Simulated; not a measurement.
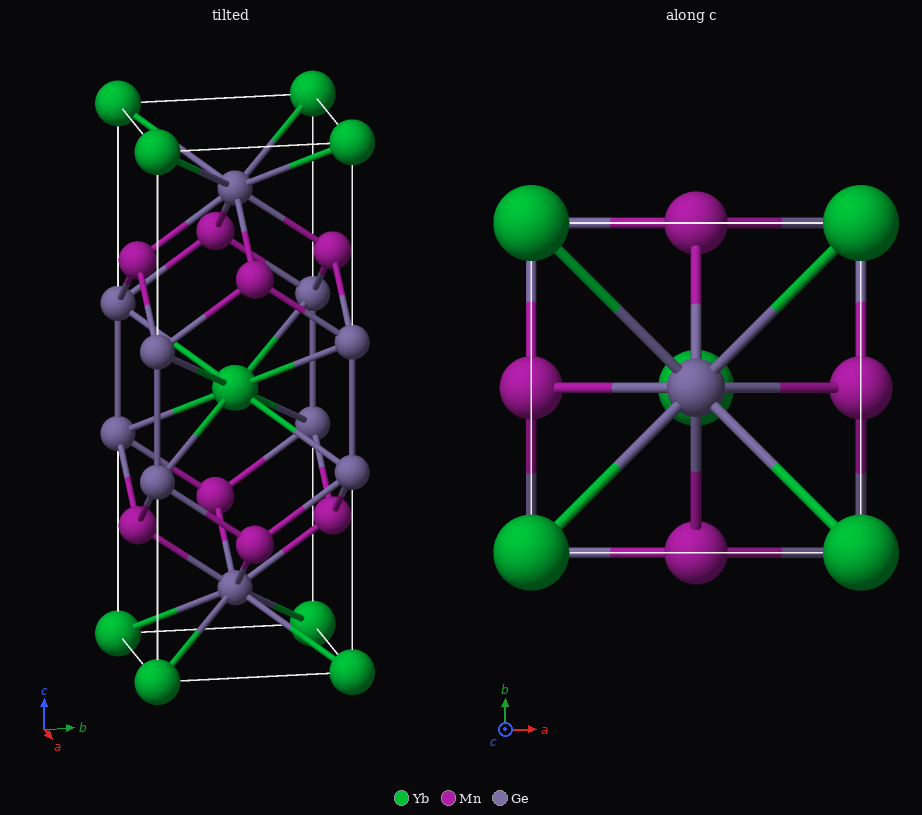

The image is a ball-and-stick drawing of a crystal, viewed slightly off an axis and along the c axis. Lines trace the edges of the conventional unit cell.

YbMn$_{2}$Ge$_{2}$, ThCr₂Si₂ type, space group I4/mmm (No. 139), a = 3.983 Å, b = 3.983 Å, c = 10.969 Å, α = 90.00°, β = 90.00°, γ = 90.00°. Starting structure: a structure type known for this compound. Earlier steps of the study, as a rule a relaxation of our own, may have changed the cell and positions, so they can lie some per cent off the listed ones. The program was used for an electronic-structure calculation on it.

This one geometry was computed with an electronic-structure code (DFT, plane waves, PAW) at four levels of theory: PBE+U (U_eff = 6.00 eV on Yb f), PBE+U (U_eff = 7.00 eV on Yb f), PBE+U (U_eff = 5.00 eV on Yb f) and PBE+U with spin-orbit coupling (U_eff = 6.00 eV on Yb f).

**How does the band gap change with the level of theory?**

All levels give a metal.

**Collect the results in a table.**

| level | cutoff (eV) | k-mesh of the run's cell | gap (eV) | pressure (GPa) | absolute moment (μB/atom) |
| --- | --- | --- | --- | --- | --- |
| PBE+U (U_eff = 6.00 eV on Yb f) | 420 | 8×8×8 | metal | -0.1 | 1.04 |
| PBE+U (U_eff = 7.00 eV on Yb f) | 420 | 8×8×8 | metal | 0.1 | 1.04 |
| PBE+U (U_eff = 5.00 eV on Yb f) | 420 | 8×8×8 | metal | -0.3 | 1.04 |
| PBE+U with spin-orbit coupling (U_eff = 6.00 eV on Yb f) | 420 | 8×8×8 | metal | -0.3 | 1.04 |

Gaps are taken on the k-mesh, the band path or extra points of each run.

Wall times with 5 atoms in the input: PBE+U single point (3 runs), 14 to 20 s each; PBE+U single point with spin-orbit coupling, 2 min. They ran on 4 threads of Arm Neoverse V2. Launch command: `dft run input.yaml --threads 4 --pin off --max-ram 7168MiB --backend cpu --events-out ev --progress --plain --runs-dir out`. This isn't a like-for-like benchmark. The hosts were shared, so the times are rough. The program was a development build.
